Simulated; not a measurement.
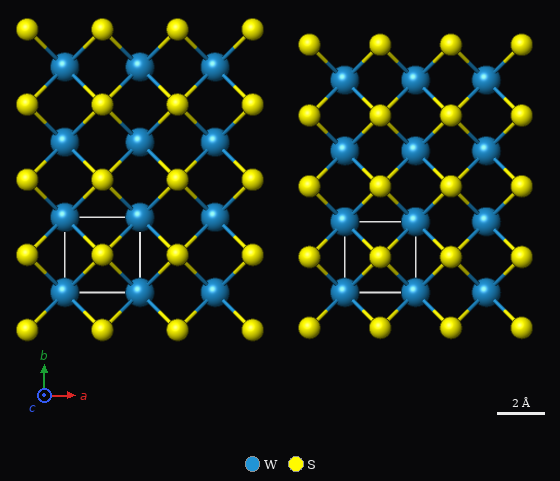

Two geometries of crystalline WS (built on the CsCl (B2) type), drawn at one scale. One is the start of a relaxation, the other its converged end. The picture is a ball-and-stick view of the cell of the calculation, repeated 2 × 3 × 1 with one cell outlined, seen along the c axis.

The calculation used DFT PBE+U, scalar-relativistic, plane waves, PAW. Settings: plane-wave cutoff 420 eV; k-point mesh 14 × 14 × 14; occupations gaussian; smearing width 0.1 eV; U W 6.2 eV; no spin polarisation; cell and atoms relaxed; force threshold 0.01 eV/Å; at most 80 steps.

> Which geometry has the lower energy?

The left one is the relaxed one. The atoms keep their places relative to the cell (all moves are under 0.005 Å). The volume changes by +19.7 %, with a = b = c 3.052 → 3.240 Å (+6.2 %). Some distances before and after: W–W 3.052 → 3.240 Å, S–W 2.643 → 2.806 Å. The space group stays Pm-3m (No. 221). Over 4 accepted moves (6 points after the start) the energy falls by 102 meV per atom. All forces vanish by symmetry, so only the cell relaxes. Pressure: 1.44 GPa at the start and 0.02 GPa at the end. The line search rejected the trial step at point 3 of the run, counted from 0. At 1 point the geometry stayed and the basis and grid were re-selected for the new cell (energy shift of 0.9 meV per atom at most each time).

Cost: the PBE+U cell relaxation behind this (2 atoms in its input) needed 69 s on one thread of AMD EPYC (Zen 3), with a peak memory of 0.41 GiB. Command: `dft run input.yaml --threads 1 --pin off --max-ram 2560MiB --backend cpu --events-out ev --progress --plain --runs-dir out`. The host was shared, and the program was a development build.
